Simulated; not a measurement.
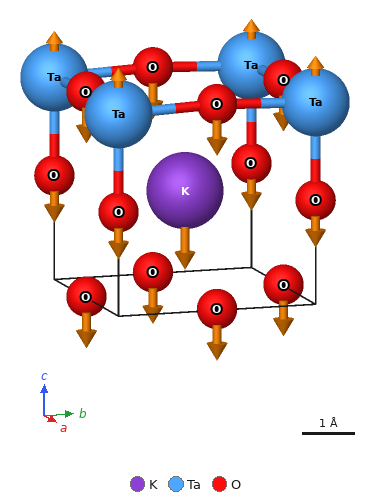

One vibrational mode of solid KTaO3 (a generated structure) at the zone centre. Displacements are drawn as orange arrows; their common scale and sign are arbitrary. A ball-and-stick model of the cell of the calculation, seen slightly off an axis. Only the shorter bonds are drawn.

Computed with an electronic-structure code, DFT PBE, scalar-relativistic, plane waves, PAW.

Input
```yaml
crystal:
  lattice:
    - [4.0197969163, 0.0, 0.0]
    - [0.0, 4.0197969163, 0.0]
    - [0.0, 0.0, 4.046711182]
  atoms:
    - { symbol: K, position: [0.5, 0.5, 0.4943460885] }
    - { symbol: Ta, position: [0.0, 0.0, 0.9860501675] }
    - { symbol: O, position: [0.5, 0.0, 0.0058894787] }
    - { symbol: O, position: [0.0, 0.5, 0.0058894787] }
    - { symbol: O, position: [0.0, 0.0, 0.5078247967] }
basis:
  ecutwfc: 420
kpoints:
  mp_grid: { grid: [8, 8, 8] }
hamiltonian:
  xc: pbe
scf:
  occupations: { method: fixed }
output:
  eigenvalues: true
phonons:
  method: dfpt
  dielectric: true
  rigid_motions: translations
  eigenvectors: true
  qmesh: [2, 2, 2]
  temperatures: { t_max: 1000, t_step: 100 }
  qpath:
    path:
      - [[0.0, 0.0, 0.0], [0.0, 0.5, 0.0], [0.5, 0.5, 0.0], [0.0, 0.0, 0.0], [0.0, 0.0, 0.5], [0.0, 0.5, 0.5], [0.5, 0.5, 0.5], [0.0, 0.0, 0.5]]
      - [[0.0, 0.5, 0.0], [0.0, 0.5, 0.5]]
      - [[0.5, 0.5, 0.0], [0.5, 0.5, 0.5]]
    npoints: 8
```

Launched with:
```bash
dft run input.yaml --threads 1 --pin off --max-ram 2560MiB --backend cpu --events-out ev --progress --plain --runs-dir out
```

Frequencies are those without the non-analytic (LO–TO) term.

**Give the symmetry, activity and frequency of this mode.**

This is the A₁ mode at 19.7 meV, optical level 2 of 8, counted from below (1 lower level is imaginary, so the structure is unstable), infrared- and Raman-active by symmetry. The K and O (2c) and O (1a) sublattices move against the Ta sublattice, along c; it stretches short O–Ta bonds (1.94 Å); the kinetic energy is shared as K 42 %, Ta 32 %, O 26 %. Its infrared intensity is 17 (D/Å)²/amu.

Run time: the PBE phonon run behind this took 12 min (wall time) on one thread of Intel Xeon 6975P-C (Granite Rapids), with a peak memory of 1.8 GiB. The host was shared with other jobs. The program was a development build.
